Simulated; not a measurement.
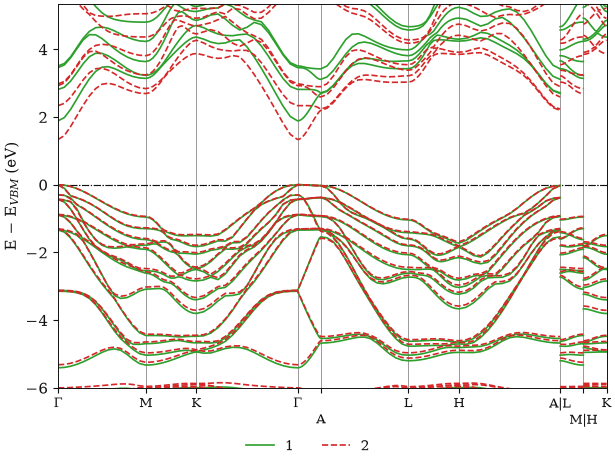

Band structures of Zn₂SeS, space group P3m1, 8 atoms in the cell, by two methods on the same cell. Each is counted from its own valence-band top.

Which curve is which? The methods: r2SCAN, PBE.

1 is r2SCAN; 2 is PBE. r2SCAN gives a gap of 1.89 eV along the path and PBE gives a gap of 1.34 eV along the path.

Settings. r2SCAN: DFT r2SCAN, scalar-relativistic, plane waves, PAW, no spin polarisation, 12×12×2 k mesh, 500 eV cutoff, Gaussian smearing of 0.02 eV. PBE: DFT PBE, scalar-relativistic, plane waves, PAW, no spin polarisation, 12×12×2 k mesh, 420 eV cutoff.

The structure is an invented one, so it need not be a known or stable phase.

Timing: of two timed runs behind this (inputs of 8 atoms), the shorter took 1.7 min of wall time and the longer 1.8 min, on 4 threads of AMD EPYC 7R43 (Zen 3). The hosts were shared, so the times are rough. The program was a development build.
